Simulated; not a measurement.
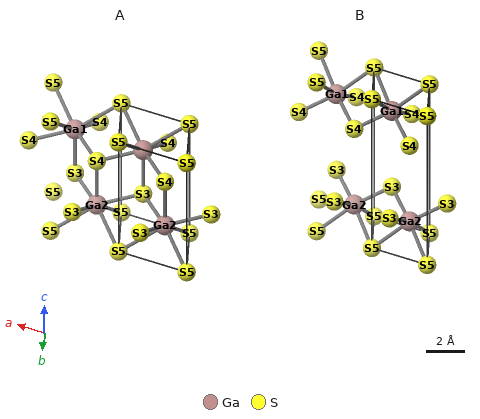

Two geometries of crystalline Ga2S3 (built on the La2O3-164 type type), drawn at one scale. One is the start of a relaxation, the other its converged end. A ball-and-stick model of the cell of the calculation, repeated 2 × 1 × 1 with one cell outlined, seen from a free direction.

Method: DFT, PBEsol, plane waves, PAW. Set-up: plane-wave cutoff 420 eV; k-point mesh 6 × 6 × 4; occupations fermi dirac; smearing width 0.03 eV; no spin polarisation; cell and atoms relaxed; force threshold 0.01 eV/Å; at most 120 steps.

> Which geometry has the lower energy?

Structure B is the relaxed one. The largest moves relative to the cell, 0.58 Å, are those of Ga1 and Ga2. Ga1 goes along +c. By element the largest moves are Ga 0.58 Å, S 0.42 Å. The drawn cell changes as follows: a = b 4.333 → 3.518 Å (−18.8 %), c 6.738 → 9.186 Å (+36.3 %); the volume changes by −10.1 %. Among the contacts that change: Ga1–S3 2.693 → 4.675 Å, Ga1–S5 3.002 → 2.638 Å, Ga1–S4 2.605 → 2.332 Å. Near contacts open: Ga1–S3 (2.69 → 4.67 Å), Ga2–S4 (2.69 → 4.67 Å). Among the angles between lasting bonds that change: Ga1–S4–Ga1 112.5° → 97.9°, S4–Ga1–S4 112.5° → 97.9°. The space group stays P-3m1 (No. 164). Over 19 accepted moves (22 points after the start) the energy falls by 620 meV per atom. Largest force component: 0.23 eV/Å at the start, 0.00014 eV/Å at the end. Pressure: −9.95 GPa at the start and 0.00 GPa at the end. At 3 points the geometry stayed and the basis and grid were re-selected for the new cell (energy shift of 10.3 meV per atom at most each time).

Limits of the set-up: without a dispersion correction the spacing of layers or molecules that only dispersion holds together is unreliable.

Timing: the PBEsol relaxation behind this (5 atoms in its input) took 1.8 min of wall time on 2 threads of Intel Xeon at 2.5 GHz (Skylake/Cascade Lake), with a peak memory of 0.44 GiB. Command: `dft run input.yaml --threads 2 --pin off --max-ram 2211MiB --backend cpu --events-out ev --progress --plain --runs-dir out`. The host was shared, and the program was a development build.
